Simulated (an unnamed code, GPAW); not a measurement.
## Work function of a 7-layer slab of Co(0001) at several levels

Wanted: work functions and dipole of a 7-layer slab of Co(0001), with the cost of each level.

Method: unnamed-code plane waves; slab in vacuum with a dipole correction, relaxation, in the first sound run; inputs show where later runs differ, in GPAW 26.7.0 and the unnamed code.

### Step 1. Set-up

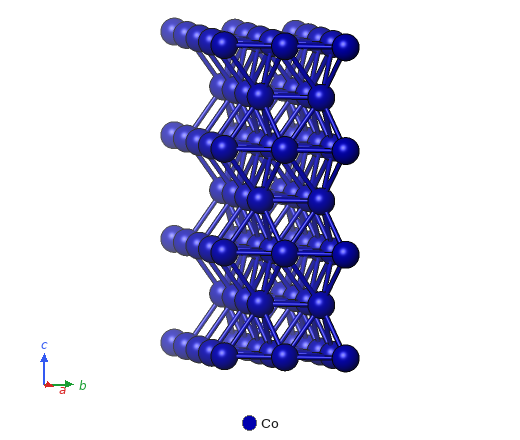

Start, viewed from the side, with the c axis up; cobalt blue. 4×2×1 cells are drawn. Some periodic images of atoms are drawn too.

The cell holds 7 atoms: 7 Co. Cell: a = 2.510 Å, b = 2.510 Å, c = 28.214 Å, α = 90.0°, β = 90.0°, γ = 60.0°. Vacuum lies along c.

### Step 2. Relaxing the atoms

The atoms are relaxed first, since the surface dipole, and with it the work function, follows the positions of the outer layers. The lowest 3 atoms are held at bulk positions and keep their forces.

input.yaml

```yaml
crystal:
  lattice:
    - [2.51, 0.0, 0.0]
    - [1.255, 2.1737237635, 0.0]
    - [0.0, 0.0, 28.21366]
  atoms:
    - { symbol: Co, position: [0.0, 0.0, 0.2835505922], spin: 1.7 }
    - { symbol: Co, position: [0.6666666667, 0.6666666667, 0.3557003948], spin: 1.7 }
    - { symbol: Co, position: [0.0, 0.0, 0.4278501974], spin: 1.7 }
    - { symbol: Co, position: [0.6666666667, 0.6666666667, 0.5], spin: 1.7 }
    - { symbol: Co, position: [0.0, 0.0, 0.5721498026], spin: 1.7 }
    - { symbol: Co, position: [0.6666666667, 0.6666666667, 0.6442996052], spin: 1.7 }
    - { symbol: Co, position: [0.0, 0.0, 0.7164494078], spin: 1.7 }
magnetization:
  spin_polarized: true
kpoints:
  mp_grid: { grid: [14, 14, 1] }
hamiltonian:
  xc: pbe
scf:
  occupations: { method: fermi_dirac, width: 0.1 }
efield:
  axis: 3
  dipole_correction: true
  ramp_width: 0.05
relax:
  f_tol: 0.02
  max_steps: 60
  constraints: [{ sites: [0, 1, 2] }]
output:
  write_potential: true
  write_density: true
  volumetric_format: npy
```

Launch:

```console
dft run input.yaml --threads 4 --pin off --max-ram 8192MiB --backend cpu --events-out ev --progress --plain --runs-dir out
```

Numbers of over 12 decimals in the logs are rounded to 6 here.

Log:

```text
Engine: dft, x86_64-unknown-linux-gnu
Pseudopotentials: kind: paw
Pseudopotential: Co, paw, valence charge 17, recommended cutoff 420 eV (normal), Co.paw
Functional definition: PBE
  parameter kappa = 0.804
  parameter beta = 0.066725
  exchange = pbe_x(kappa = kappa, mu = beta*pi^2/3)
  correlation = pbe_c(beta = beta)
Crystal: 7 atoms, lattice volume = 153.935 Å³
Basis set: ecut = 420 eV, 3017 PW (Γ), exchange–correlation on 36×36×384 points (8 copies of the dense FFT grid, shifted against one another)
Bands: 79, of which v1, the nominal top of the filled ones, is band 60 counted from 1 (59 counted from 0)
Symmetry: 6 space group operations
k-points: 24 of 196 (time reversal used)
Non-local potential: Co, projectors of the file, l = 0: 3, l = 1: 2, l = 2: 3, l = 3: 1
PAW form: soft (Blöchl's): semilocal exchange-correlation on the pseudo side does not see the compensation charge
PAW one-centre angular grid: Co, 590 points (default); XC on 64 Gauss nodes
Initial density: superposition of atomic densities (neutral atoms: chi_scale 0, normalization atom)
Starting moments: Σ|m| = 11.9 μB on 7 of 7 sites
Initial wavefunctions: pseudopotential atomic-orbital guess
Functional: x = pbe(κ = 0.804, μ = 0.219515), c = pbe(β = 0.066725)
SCF iter   1: F=—  HF=-35878.765223 eV  |F-HF|=—  |Δ(HF+E_count)|=         —  Δρ=6.40e-2 (↑1.42e-2 ↓6.40e-2)  dr2=1.16e1  dr2_m=1.12e0  M=11.827 μB ∫|m|=12.213 μB  β_m=1.00  ethr=3.10e-3  p=0.000 e·Å  D=4.19e-13 V/Å  ΔV_dip=-0.00 eV  dr2_dipole=3.30e-8  V_vac-E_F(+/−)=7.60/7.60 eV  ⟨swp⟩=8.9  Hψ=17276  notcnv=0  defer=85
Mixer restart at iter 1: flushing history
efield: sawtooth ramp at fractional position 0.9750 (placed from the atoms, in the widest stretch of the axis that holds none; the zero of the levels goes with the place), width 0.0500; the density the first Hamiltonian is built on has a dipole p = 0.000 e·Å; the dipole correction subtracts the counter field D = 4.19e-13 V/Å, which shifts the + side's vacuum level by -0.00 eV against the − side's; the planar-averaged density in the ramp window peaks in size at 1.4e-5 e/Å³
preconditioner: auto → LDOS  [metal: Δε(μ)=0.013 eV  Ē_g=7.407 eV  σ=0.100 eV  W_gap=0.03  n_scr=22 (ndim 8)  ℏωp=23.8 eV  f_vac=0.452  D(μ)=8.03/eV (n_scr^D=80)]
spin=Collinear: LDOS preconditioning applied to the charge; magnetization (m = ρ↑ − ρ↓) channel mixes plain (no charge-response kernel on spin).
SCF iter   2: F=—  HF=-35877.114608 eV  |F-HF|=—  |Δ(HF+E_count)|=    1.65e0  Δρ=1.56e-2 (↑1.56e-2 ↓8.62e-3)  dr2=6.00e-1  dr2_m=1.40e-1  M=11.867 μB ∫|m|=12.721 μB  β_m=0.33  ethr=3.10e-3  p=-0.000 e·Å  D=-2.53e-5 V/Å  ΔV_dip=0.00 eV  dr2_dipole=1.55e-7  V_vac-E_F(+/−)=6.50/6.50 eV  ⟨swp⟩=2.6  Hψ=6663  notcnv=0  defer=187
density mixer auto → msr1: a metal under ldos (density of states about μ 3.30 of a free-electron gas's, 22 screened modes)
SCF iter   3: F=—  HF=-35879.313096 eV  |F-HF|=—  |Δ(HF+E_count)|=    2.20e0  Δρ=7.68e-3 (↑7.68e-3 ↓5.94e-3)  dr2=1.29e-1  dr2_m=4.96e-2  M=11.876 μB ∫|m|=12.817 μB  β_m=0.51  ethr=5.04e-4  p=-0.000 e·Å  D=-2.52e-5 V/Å  ΔV_dip=0.00 eV  dr2_dipole=7.42e-8  V_vac-E_F(+/−)=5.97/5.97 eV  ⟨swp⟩=2.6  Hψ=6248  notcnv=0  defer=192
SCF iter   4: F=—  HF=-35881.374292 eV  |F-HF|=—  |Δ(HF+E_count)|=         —  Δρ=6.97e-3 (↑6.97e-3 ↓3.00e-3)  dr2=1.19e-1  dr2_m=1.23e-2  M=11.936 μB ∫|m|=13.052 μB  β_m=0.51  ethr=1.08e-4  p=-0.000 e·Å  D=-9.76e-6 V/Å  ΔV_dip=0.00 eV  dr2_dipole=2.50e-10  V_vac-E_F(+/−)=5.25/5.25 eV  ⟨swp⟩=2.9  Hψ=7848  notcnv=0  defer=182
SCF iter   5: F=—  HF=-35881.604709 eV  |F-HF|=—  |Δ(HF+E_count)|=   2.30e-1  Δρ=2.88e-3 (↑2.88e-3 ↓2.60e-3)  dr2=3.43e-2  dr2_m=1.64e-3  M=11.815 μB ∫|m|=12.965 μB  β_m=0.63  ethr=1.00e-4  p=-0.000 e·Å  D=-5.04e-6 V/Å  ΔV_dip=0.00 eV  dr2_dipole=1.02e-10  V_vac-E_F(+/−)=5.13/5.13 eV  ⟨swp⟩=2.1  Hψ=6312  notcnv=0  defer=197
SCF iter   6: F=—  HF=-35881.638354 eV  |F-HF|=—  |Δ(HF+E_count)|=   3.36e-2  Δρ=1.77e-3 (↑1.54e-3 ↓1.77e-3)  dr2=1.08e-2  dr2_m=3.49e-4  M=11.772 μB ∫|m|=12.940 μB  β_m=0.66  ethr=2.88e-5  p=-0.000 e·Å  D=-2.11e-6 V/Å  ΔV_dip=0.00 eV  dr2_dipole=5.61e-11  V_vac-E_F(+/−)=5.07/5.07 eV  ⟨swp⟩=2.4  Hψ=7132  notcnv=0  defer=202
SCF iter   7: F=—  HF=-35881.645100 eV  |F-HF|=—  |Δ(HF+E_count)|=   6.75e-3  Δρ=1.43e-3 (↑1.43e-3 ↓9.97e-4)  dr2=8.80e-3  dr2_m=2.52e-4  M=11.739 μB ∫|m|=12.921 μB  β_m=0.58  ethr=9.12e-6  p=-0.000 e·Å  D=-4.37e-7 V/Å  ΔV_dip=0.00 eV  dr2_dipole=2.35e-10  V_vac-E_F(+/−)=5.03/5.03 eV  ⟨swp⟩=2.6  Hψ=7377  notcnv=0  defer=201
SCF iter   8: F=—  HF=-35881.644283 eV  |F-HF|=—  |Δ(HF+E_count)|=   8.17e-4  Δρ=5.63e-4 (↑5.63e-4 ↓5.01e-4)  dr2=1.22e-3  dr2_m=4.08e-5  M=11.731 μB ∫|m|=12.922 μB  β_m=0.66  ethr=7.39e-6  p=-0.000 e·Å  D=-9.04e-8 V/Å  ΔV_dip=0.00 eV  dr2_dipole=1.42e-11  V_vac-E_F(+/−)=5.01/5.01 eV  ⟨swp⟩=2.0  Hψ=5156  notcnv=0  defer=204
SCF iter   9: F=—  HF=-35881.644265 eV  |F-HF|=—  |Δ(HF+E_count)|=   1.83e-5  Δρ=1.51e-4 (↑1.27e-4 ↓1.51e-4)  dr2=1.51e-4  dr2_m=1.40e-5  M=11.725 μB ∫|m|=12.921 μB  β_m=0.70  ethr=1.03e-6  p=0.000 e·Å  D=1.21e-7 V/Å  ΔV_dip=-0.00 eV  dr2_dipole=2.07e-10  V_vac-E_F(+/−)=4.99/4.99 eV  ⟨swp⟩=2.0  Hψ=5490  notcnv=0  defer=206
SCF iter  10: F=—  HF=-35881.644302 eV  |F-HF|=—  |Δ(HF+E_count)|=   3.71e-5  Δρ=5.13e-5 (↑2.65e-5 ↓5.13e-5)  dr2=2.93e-5  dr2_m=1.27e-6  M=11.721 μB ∫|m|=12.920 μB  β_m=0.77  ethr=1.27e-7  p=0.000 e·Å  D=4.15e-9 V/Å  ΔV_dip=-0.00 eV  dr2_dipole=6.06e-10  V_vac-E_F(+/−)=4.98/4.98 eV  ⟨swp⟩=2.3  Hψ=5978  notcnv=0  defer=208
SCF iter  11: F=—  HF=-35881.644303 eV  |F-HF|=—  |Δ(HF+E_count)|=   1.28e-6  Δρ=4.27e-5 (↑2.56e-5 ↓4.27e-5)  dr2=1.09e-5  dr2_m=3.89e-7  M=11.720 μB ∫|m|=12.920 μB  β_m=0.70  ethr=2.47e-8  p=0.000 e·Å  D=1.74e-7 V/Å  ΔV_dip=-0.00 eV  dr2_dipole=3.45e-10  V_vac-E_F(+/−)=4.98/4.98 eV  ⟨swp⟩=1.8  Hψ=4753  notcnv=0  defer=209
SCF iter  12: F=—  HF=-35881.644303 eV  |F-HF|=—  |Δ(HF+E_count)|=   4.17e-7  Δρ=1.74e-5 (↑9.31e-6 ↓1.74e-5)  dr2=1.66e-6  dr2_m=5.88e-8  M=11.720 μB ∫|m|=12.920 μB  β_m=0.67  ethr=9.17e-9  p=-0.000 e·Å  D=-6.29e-8 V/Å  ΔV_dip=0.00 eV  dr2_dipole=3.25e-10  V_vac-E_F(+/−)=4.98/4.98 eV  ⟨swp⟩=1.9  Hψ=4850  notcnv=0  defer=209
SCF iter  13: F=-35881.644299 eV  HF=-35881.644303 eV  |F-HF|=3.84e-6  |Δ(HF+E_count)|=   2.86e-7  Δρ=2.15e-5 (↑7.52e-6 ↓2.15e-5)  dr2=4.12e-6  dr2_m=8.01e-8  M=11.720 μB ∫|m|=12.920 μB  ethr=1.39e-9  p=0.000 e·Å  D=8.02e-8 V/Å  ΔV_dip=-0.00 eV  dr2_dipole=5.68e-11  V_vac-E_F(+/−)=4.98/4.98 eV  ⟨swp⟩=9.2  Hψ=27943  notcnv=0
[...]
density mixer auto → msr1: a metal under ldos (density of states about μ 2.93 of a free-electron gas's, 22 screened modes)
SCF iter   3: F=—  HF=-35881.670244 eV  |F-HF|=—  |Δ(HF+E_count)|=   1.07e-5  Δρ=1.47e-4 (↑1.47e-4 ↓7.44e-5)  dr2=1.64e-4  dr2_m=1.15e-5  M=11.635 μB ∫|m|=12.817 μB  β_m=0.46  ethr=4.50e-7  p=0.002 e·Å  D=1.88e-3 V/Å  ΔV_dip=-0.05 eV  dr2_dipole=1.07e-4  V_vac-E_F(+/−)=4.93/4.98 eV  ⟨swp⟩=1.7  Hψ=4225  notcnv=0  defer=237
SCF iter   4: F=—  HF=-35881.670256 eV  |F-HF|=—  |Δ(HF+E_count)|=   1.24e-5  Δρ=8.29e-5 (↑3.27e-5 ↓8.29e-5)  dr2=1.16e-5  dr2_m=2.89e-6  M=11.635 μB ∫|m|=12.818 μB  β_m=0.43  ethr=1.38e-7  p=0.002 e·Å  D=1.90e-3 V/Å  ΔV_dip=-0.05 eV  dr2_dipole=2.79e-6  V_vac-E_F(+/−)=4.93/4.98 eV  ⟨swp⟩=1.9  Hψ=4387  notcnv=0  defer=237
SCF iter   5: F=—  HF=-35881.670261 eV  |F-HF|=—  |Δ(HF+E_count)|=   4.44e-6  Δρ=3.82e-5 (↑3.82e-5 ↓3.79e-5)  dr2=1.64e-6  dr2_m=1.91e-6  M=11.636 μB ∫|m|=12.819 μB  β_m=0.68  ethr=9.77e-9  p=0.002 e·Å  D=1.91e-3 V/Å  ΔV_dip=-0.05 eV  dr2_dipole=8.12e-7  V_vac-E_F(+/−)=4.93/4.98 eV  ⟨swp⟩=2.6  Hψ=6578  notcnv=0  defer=236
SCF iter   6: F=—  HF=-35881.670265 eV  |F-HF|=—  |Δ(HF+E_count)|=   4.62e-6  Δρ=2.92e-5 (↑2.92e-5 ↓1.09e-5)  dr2=8.91e-6  dr2_m=3.05e-7  M=11.637 μB ∫|m|=12.819 μB  β_m=0.59  ethr=1.38e-9  p=0.002 e·Å  D=1.96e-3 V/Å  ΔV_dip=-0.06 eV  dr2_dipole=4.24e-6  V_vac-E_F(+/−)=4.92/4.98 eV  ⟨swp⟩=3.1  Hψ=7707  notcnv=0  defer=236  recentre
SCF iter   7: F=—  HF=-35881.670265 eV  |F-HF|=—  |Δ(HF+E_count)|=   1.37e-9  Δρ=1.22e-5 (↑1.22e-5 ↓8.50e-6)  dr2=5.69e-7  dr2_m=6.18e-8  M=11.637 μB ∫|m|=12.820 μB  β_m=0.59  ethr=1.38e-9  p=0.002 e·Å  D=1.98e-3 V/Å  ΔV_dip=-0.06 eV  dr2_dipole=1.82e-7  V_vac-E_F(+/−)=4.92/4.98 eV  ⟨swp⟩=2.5  Hψ=6776  notcnv=0  defer=236
SCF iter   8: F=—  HF=-35881.670265 eV  |F-HF|=—  |Δ(HF+E_count)|=   1.35e-8  Δρ=7.20e-6 (↑7.20e-6 ↓4.20e-6)  dr2=1.63e-7  dr2_m=2.41e-8  M=11.637 μB ∫|m|=12.820 μB  β_m=0.54  ethr=4.79e-10  p=0.002 e·Å  D=1.97e-3 V/Å  ΔV_dip=-0.06 eV  dr2_dipole=3.24e-8  V_vac-E_F(+/−)=4.92/4.98 eV  ⟨swp⟩=2.5  Hψ=6374  notcnv=0  defer=236
SCF iter   9: F=—  HF=-35881.670265 eV  |F-HF|=—  |Δ(HF+E_count)|=   3.57e-9  Δρ=1.91e-6 (↑1.91e-6 ↓1.81e-6)  dr2=8.88e-8  dr2_m=2.59e-9  M=11.637 μB ∫|m|=12.820 μB  β_m=0.49  ethr=1.37e-10  p=0.002 e·Å  D=1.97e-3 V/Å  ΔV_dip=-0.06 eV  dr2_dipole=5.70e-8  V_vac-E_F(+/−)=4.92/4.98 eV  ⟨swp⟩=2.1  Hψ=5400  notcnv=0  defer=236
SCF iter  10: F=—  HF=-35881.670265 eV  |F-HF|=—  |Δ(HF+E_count)|=   3.27e-8  Δρ=6.55e-6 (↑1.58e-6 ↓6.55e-6)  dr2=2.40e-7  dr2_m=1.01e-8  M=11.637 μB ∫|m|=12.820 μB  β_m=0.45  ethr=7.46e-11  p=0.002 e·Å  D=1.97e-3 V/Å  ΔV_dip=-0.06 eV  dr2_dipole=8.85e-8  V_vac-E_F(+/−)=4.92/4.98 eV  ⟨swp⟩=1.4  Hψ=3963  notcnv=0  defer=236
SCF iter  11: F=—  HF=-35881.670265 eV  |F-HF|=—  |Δ(HF+E_count)|=   8.37e-9  Δρ=4.83e-6 (↑9.58e-7 ↓4.83e-6)  dr2=1.80e-7  dr2_m=5.98e-9  M=11.637 μB ∫|m|=12.820 μB  β_m=0.54  ethr=7.46e-11  p=0.002 e·Å  D=1.97e-3 V/Å  ΔV_dip=-0.06 eV  dr2_dipole=7.75e-8  V_vac-E_F(+/−)=4.92/4.98 eV  ⟨swp⟩=1.2  Hψ=3906  notcnv=0  defer=236
SCF iter  12: F=-35881.670265 eV  HF=-35881.670265 eV  |F-HF|=2.28e-8  |Δ(HF+E_count)|=  7.13e-10  Δρ=1.47e-6 (↑6.87e-7 ↓1.47e-6)  dr2=1.78e-8  dr2_m=3.89e-10  M=11.637 μB ∫|m|=12.820 μB  ethr=7.46e-11  p=0.002 e·Å  D=1.97e-3 V/Å  ΔV_dip=-0.06 eV  dr2_dipole=6.56e-9  V_vac-E_F(+/−)=4.92/4.98 eV  ⟨swp⟩=7.6  Hψ=22381  notcnv=0
SCF 4 converged in 12 iterations: F = -35881.670265 eV  dr2 = 1.78e-8
relax step   4: F+E_penalty+E_count = -35881.67026546 eV  Δ(F+E_penalty+E_count) = -1.790e-4 eV  max|allowed force component| = 1.218e-3 eV/Å  Δτ_max = 0.0088 Å  (12 SCF iters, accepted)
NSCF: frozen V_eff on 24 k-points
the band table was solved once a step of the walk had ended and its energy, with any forces and stress, was formed, with the checks that follow a solve (19734 applications of the Hamiltonian). They found nothing against the state; the energy, forces and stress were not computed again (output.eigenvalues in the input reference)
WARN: The output density's exchange-correlation potential varies sharply where the density is thin. Do not read a vacuum level from v_tot or v_xc, or from such a field of the output density. On a cell that repeats whose density bears no net charge and no dipole along the vacuum's axis use v_es (v_loc + v_h of the components); under efield.dipole_correction with no amplitude use v_es + v_field, which holds any externa [...]
SCF converged after 12 iterations
Magnetization: 11.6371 μB (65.3185 up, 53.6815 down)
Absolute magnetization: 12.8237 μB (∫|ρ↑−ρ↓|, with the PAW one-centre terms)
Spin contamination: 0.2348 ħ² per cell (⟨S²⟩ above its minimum at these occupations)
Per-site moments (μB) at R_I (Å): [(1.809593, 1.030734), (1.746786, 1.030734), (1.696137, 1.020995), (1.693269, 1.019638), (1.693510, 1.019638), (1.729156, 1.002386), (1.784537, 1.002386)]
Free energy (F): -35881.670265 eV
Harris-Foulkes:  -35881.670265 eV  (|F-HF|=2.28e-8)
Internal energy: -35881.432946 eV  (E = F + TS)
E sigma→0 (E₀):  -35881.551606 eV
Entropy (-TS):   -0.237320 eV (-33.903 meV/atom)
Fermi energy:    6.806587 eV
Dipole field:    D = 0.002093 V/Å  (p = 0.001781 e·Å, saw-weighted, corrected)
Work function:   Φ+ = 4.9219 eV   Φ− = 4.9810 eV
Levels:          The Fermi level and band energies are counted from a zero that moves with the ramp; work functions are not
--- Per-component energies (eV) ---
  E_band       = -3116.256039
  E_kinetic    = 3168.701808
  E_local      = -300927.906044  (includes V_loc(G=0)·N_el)
  E_nonlocal   = 3183.852288
  E_hartree    = 148157.126422
  E_xc         = -1108.911292
  E_vxc        = -1430.612755  (∫ρ·V_xc dr)
  E_paw        = -10608.966807  (= ΣΔE_a)
  E_vpaw       = -3424.592798  (= ΣTr[D̂ρ^β])
  E_aug_tail   = 0.000528  (compensation charges beyond the density's cutoff)
  E_efield     = 0.000002  (sawtooth field / dipole correction)
  E_vefield    = 0.010792  (∫n·V_field dr)
  E_ewald      = 122254.670149
  E_smearing   = -0.237320  (= −TS)
  E_closure    = -0.000000  (closes the sum)
  Σ components = -35881.670265   (vs F -35881.670265, Δ=0.00e0)
--- Forces (eV/Å), atoms counted from 1 ---
  atom   1  Co     0.00000000     0.00000000     0.44812363
  atom   2  Co    -0.00000000    -0.00000000    -0.37166011
  atom   3  Co     0.00000000     0.00000000    -0.07675953
  atom   4  Co    -0.00000000    -0.00000000     0.00035841
  atom   5  Co     0.00000000     0.00000000    -0.00034949
  atom   6  Co    -0.00000000    -0.00000000     0.00121780
  atom   7  Co    -0.00000000    -0.00000000    -0.00094768
  max |Σ_I F_I| component: 1.70e-5 eV/Å
--- Band table (eV; the first three rows and the last of 48) ---
  k-point 0 ↑: bands = [... 56 lower, 5.1175, 5.1175, 5.2608, 5.3705, 5.3705, 5.6355, 5.6355, 5.7905, ... 15 higher]
  k-point 1 ↑: bands = [... 56 lower, 4.9714, 5.0809, 5.0951, 5.3421, 5.3535, 5.4545, 5.5740, 5.6260, ... 15 higher]
  k-point 2 ↑: bands = [... 56 lower, 4.8689, 4.8745, 5.0722, 5.1076, 5.3239, 5.3404, 5.6049, 5.6546, ... 15 higher]
  k-point 23 ↓: bands = [... 56 lower, 7.6485, 7.7203, 7.7815, 7.7976, 7.8410, 7.8970, 7.9044, 11.5755, ... 15 higher]
--- Relaxed structure (4 steps of the walk, 4 accepted, 0 SCFs on fresh bases) ---
  F+E_penalty+E_count = -35881.67026546 eV   max|allowed force component| = 1.218e-3 eV/Å
  atoms:
    - { symbol: Co, position: [0, 0, 0.2835505922] }
    - { symbol: Co, position: [0.666667, 0.666667, 0.3557003948] }
    - { symbol: Co, position: [0, 0, 0.427850] }
    - { symbol: Co, position: [0.666667, 0.666667, 0.498970] }
    - { symbol: Co, position: [0, 0, 0.569947] }
    - { symbol: Co, position: [0.666667, 0.666667, 0.642049] }
    - { symbol: Co, position: [0, 0, 0.711188] }
```

The job ended after 51 s (4 threads of Intel Xeon Platinum 8488C (Sapphire Rapids), shared host; peak memory 0.9 GiB; 3.3 min of CPU time).

Relaxation path:

```csv
step,energy less that of the first step (eV),largest force component (eV/Å)
1,0.0000,0.4444
2,-0.0170,0.2774
3,-0.0258,0.0462
4,-0.0260,0.0012
```

Forces are held to the 6 operations that the run works with; a distortion that breaks them can't arise in this run.

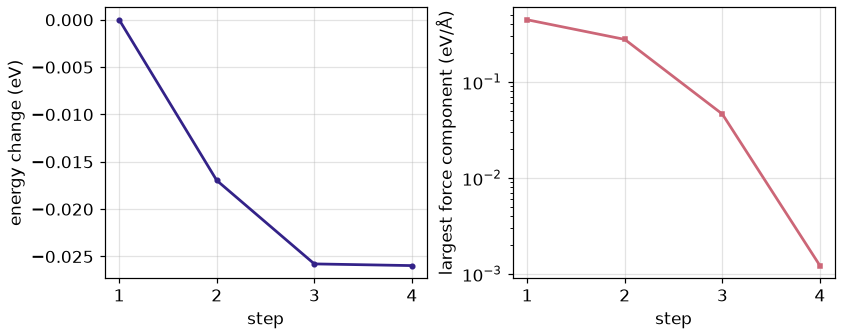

Energy and largest force along the relaxation.

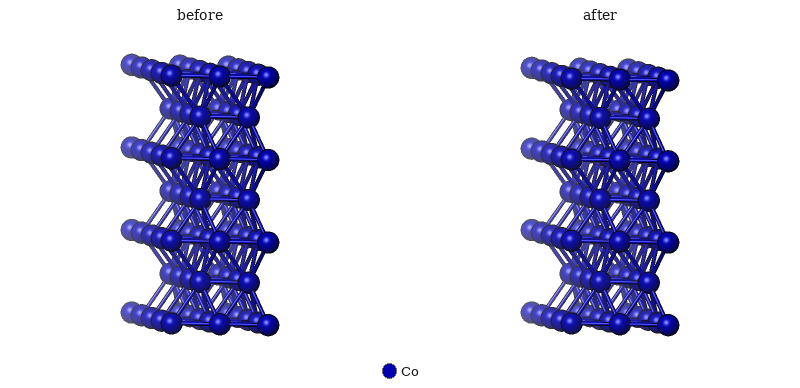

Before and after, at one scale.

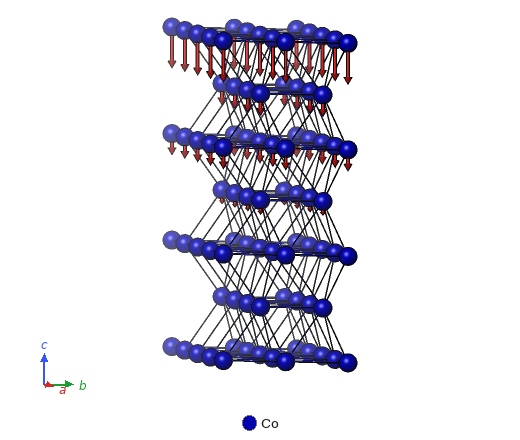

Displacements in the relaxation, exaggerated; the longest in the cell stands for 0.15 Å. 4×2×1 cells are drawn. Some periodic images of atoms are drawn too.

The atoms that moved most (Å):

```csv
atom,dx,dy,dz,length
Co7,0.000,0.000,-0.148,0.148
Co6,0.000,0.000,-0.063,0.063
Co5,0.000,0.000,-0.062,0.062
Co4,0.000,0.000,-0.029,0.029
```

Final coordinates:

```
Co
1.0
     2.51000    0.00000    0.00000
     1.25500    2.17372    0.00000
     0.00000    0.00000   28.21366
Co
7
Cartesian
  0.0000 0.0000 8.0000
  2.5100 1.4491 10.0356
  0.0000 0.0000 12.0712
  2.5100 1.4491 14.0778
  0.0000 0.0000 16.0803
  2.5100 1.4491 18.1146
  0.0000 0.0000 20.0652
```

Numbers from this step:

```yaml
free_energy: -35881.6703 eV
smearing_term_ts: 0.2373 eV
magnetization: 11.64 μB
absolute_magnetization: 12.82 μB
site_moments: 1.810, 1.747, 1.696, 1.693, 1.694, 1.729, 1.785 μB
symmetry_operations: 6
upper_work_function: 4.922 eV
lower_work_function: 4.981 eV
dipole_along_the_normal: 0.001781 e·Å
dipole_field: 0.002093 V/Å
vacuum_level_above: 11.73 eV
vacuum_level_below: 11.79 eV
```

(Continued in part 2 of 4.)

[Logs are printed without paths, hosts, clocks, repeated set-up lines and the standing remarks that a program may print on its own settings, such as how far it seeks lower states.]

[Hosts, paths, dates, database ids (printed as entryN), source tags and the programs' standing remarks are cut or masked in the printed files.]
